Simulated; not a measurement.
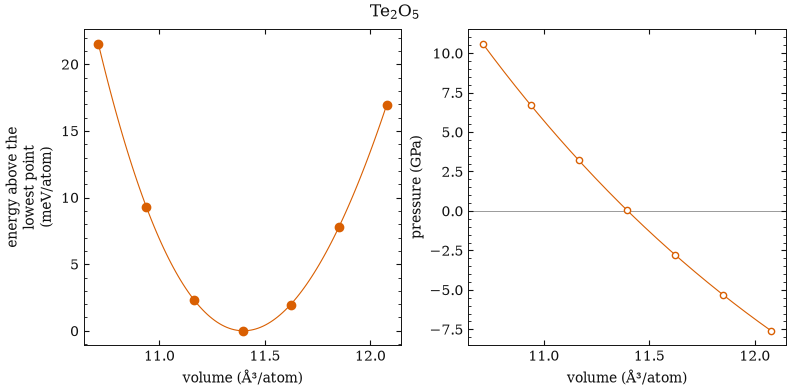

Method: equation of state of a cubic crystal from periodic Kohn-Sham density functional theory without spin, third-order Birch-Murnaghan fit to the free energies; pressure corrected for the finite basis (development build). Level: PBE.

structure type cubic X2O5; atoms in cell 14; space group number 224; lattice centring simple cubic; k mesh 20×20×20; occupation method Fermi–Dirac; occupation width 0.06123 eV; wave cutoff 420 eV; datasets soft-1 PAW; density tolerance 1.6e−07 eV; bands 76; density cutoff ratio 4; search for lower states default.

**Figure.** Energy above the lowest point and pressure against volume for Te₂O₅, space group Pn-3m (No. 224) (one of a set of cubic test structures, which need not be the stable phase).

A third-order Birch–Murnaghan fit gives V0 = 11.40 Å³/atom, B0 = 149 GPa and B′ = 4.3. The energy above the lowest point is 21.5 meV/atom at volume 10.71 Å³/atom and 17.0 meV/atom at 12.08 Å³/atom; the lowest computed point is at volume 11.39 Å³/atom (0.0 meV/atom). The pressure falls from 10.6 GPa at volume 10.71 Å³/atom to −7.6 GPa at 12.08 Å³/atom, and changes sign near 11.40 Å³/atom.

Note: cubic model structure, not the ambient form.

One of the inputs:
```
crystal:
  lattice:
    - [5.423321816455, 0.0, 0.0]
    - [0.0, 5.423321816455, 0.0]
    - [0.0, 0.0, 5.423321816455]
  atoms:
    - { symbol: Te, position: [0, 0, 0] }
    - { symbol: Te, position: [0.5, 0.5, 0] }
    - { symbol: Te, position: [0.5, 0, 0.5] }
    - { symbol: Te, position: [0, 0.5, 0.5] }
    - { symbol: O, position: [0.5, 0, 0] }
    - { symbol: O, position: [0, 0.5, 0] }
    - { symbol: O, position: [0, 0, 0.5] }
    - { symbol: O, position: [0.5, 0.5, 0.5] }
    - { symbol: O, position: [0.75, 0.75, 0.25] }
    - { symbol: O, position: [0.75, 0.25, 0.75] }
    - { symbol: O, position: [0.25, 0.75, 0.75] }
    - { symbol: O, position: [0.75, 0.25, 0.25] }
    - { symbol: O, position: [0.25, 0.75, 0.25] }
    - { symbol: O, position: [0.25, 0.25, 0.75] }
kpoints:
  mp_grid: { grid: [20, 20, 20] }
hamiltonian:
  xc: pbe
  pseudopotentials: { kind: paw }
scf:
  occupations: { method: fermi_dirac, width: 0.061225619053 }
output:
  forces: true
  stress: true
```

Command:
```bash
dft run input.yaml --threads 2
```
